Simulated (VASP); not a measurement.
**Ir (slab): density, localisation and related maps**

```
CELL_PARAMETERS angstrom
2.69978 0.00000 0.00000
-1.34989 2.33808 0.00000
0.00000 0.00000 27.46449
ATOMIC_POSITIONS crystal
Ir 0.33333 0.66667 0.38004
Ir 0.00000 0.00000 0.45995
Ir 0.66667 0.33333 0.54005
Ir 0.33333 0.66667 0.61996
```

The calculation used Kohn-Sham DFT of a periodic cell, r2SCAN with rVV10, VASP PAW PBE potentials, recommended (VASP 6.6.1).

In a PAW calculation such maps are meaningful between the atoms, not at the nuclei.

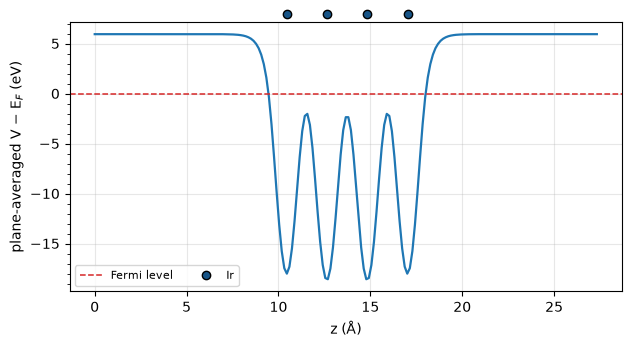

Figure 1. Plane average of the electrostatic potential (local pseudopotential plus Hartree) felt by an electron across the slab. Circles mark the heights of the atoms.

Q: How far above the Fermi level of the calculation is the vacuum level?

A: 5.9 eV.

Q: How thick is the slab, and how wide the vacuum?

A: The outermost nuclei are 6.6 Å apart, in 4 atomic planes; the rest of the cell's height, 20.9 Å, is vacuum.

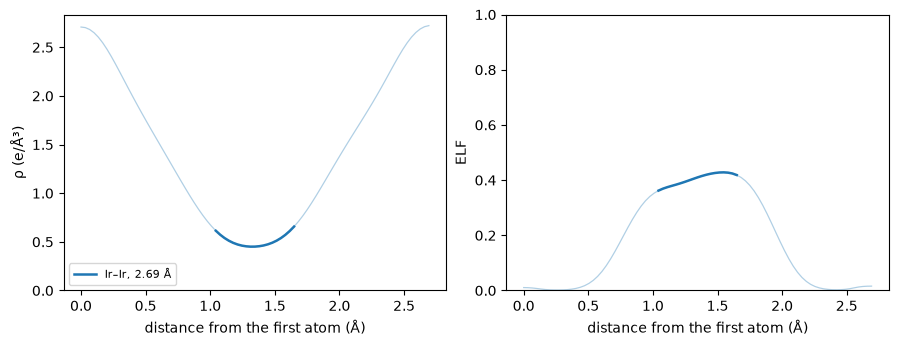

Figure 2. Valence electron density and electron localisation function along straight lines between neighbouring atoms. Thin, pale parts lie inside the atomic spheres.

Q: What can be read from the curves?

A: Ir–Ir (2.69 Å): ρ at the midpoint is about 0.45 e/Å³; the ELF is about 0.40 at the midpoint.

Run time: the VASP run behind this took 31 min of wall time on one MPI rank of Intel Xeon Platinum 8259CL (Skylake/Cascade Lake). Command: `mpirun -np 1 vasp_std > vasp.out`. The host was shared with other jobs, which can slow a run.
